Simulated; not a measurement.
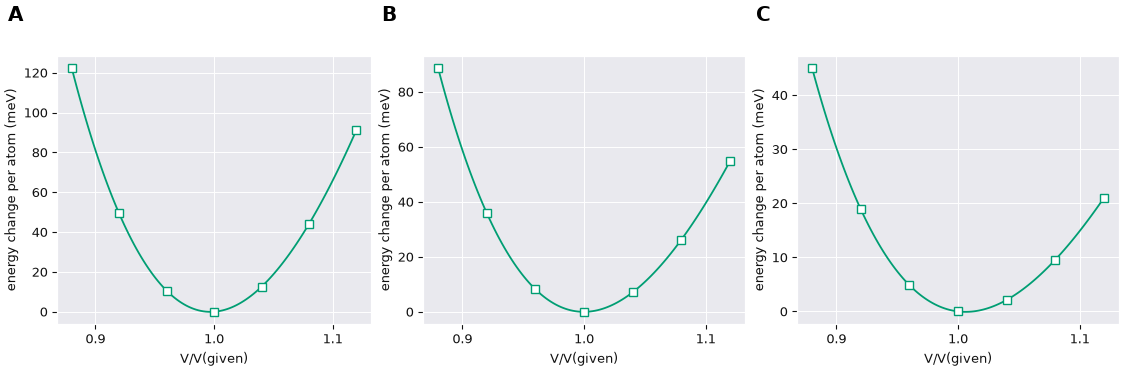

Each panel shows the energy change per atom against V/V(given) for one of these solids: Cd, Pm-3m (No. 221), 28.2 Å³/atom; Cu, P6/mmm (No. 191), 12.5 Å³/atom; V, P6/mmm (No. 191), 13.9 Å³/atom.

Method: plane-wave DFT, scalar-relativistic PAW made under PBE with cores redone for the functional, no dispersion; the given relaxed cell is scaled uniformly, energy at zero smearing counts from the unscaled cell, pressure at the given Fermi-Dirac smearing is positive in compression. Level: revPBE, no spin polarisation.

> Match the panels to the solids.

A is V (energy change per atom from 0 meV to 122 meV, V0 13.88 Å³/atom, B0 168 GPa); B is Cu (energy change per atom from 0.00 meV to 88.73 meV, V0 12.5 Å³/atom, B0 122 GPa); C is Cd (energy change per atom from 0.00 meV to 45.05 meV, V0 28.38 Å³/atom, B0 23.8 GPa).

Time and hardware: 21 timed runs behind this (revPBE equation of state) needed 1.5 to 10 s of wall time each (median 3.3 s), on 2 threads (processor not recorded). The program was a development build.
